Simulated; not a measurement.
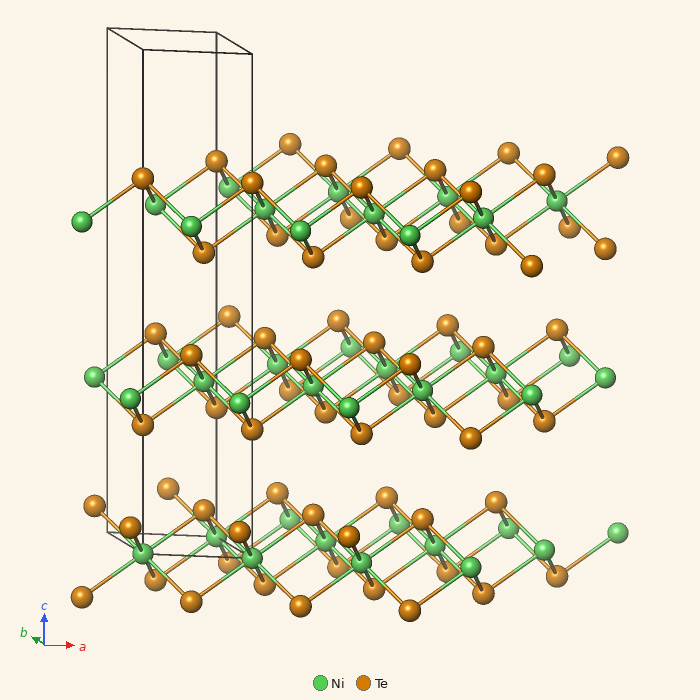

NiTe₂ (space group R-3m, No. 166). Coordinates: the input geometry of an electronic-structure calculation (not necessarily at equilibrium); the starting structure was generated, so it need not be a known form of this composition.

Bonds are taken as Ni–Te below 2.9 Å. Simplification: prune 0- and 1-connected atoms, fold 2-connected ones into links.

What kind of net remains, and which atoms are its nodes?

Answer. A binodal (3,6)-connected, two-periodic (layers) net: Te is a 3-connected node; Ni is a 6-connected node, in the ratio 2:1.

Which named net is it?

Answer. It is the kgd net, known from the layers of CdI2 (1T type).

How do the layers lie?

Answer. The layers lie parallel to (001).

How many nodes does the smallest cycle have?

Answer. Four.

Give the point symbol of each node (shortest cycle at each angle).

Answer. Te: 4³; Ni: 4⁶·6⁶·8³.

Cost: the HSE06 single point behind this (3 atoms in its input) needed 42 s of wall time on 4 threads (processor not recorded). The program was a development build.
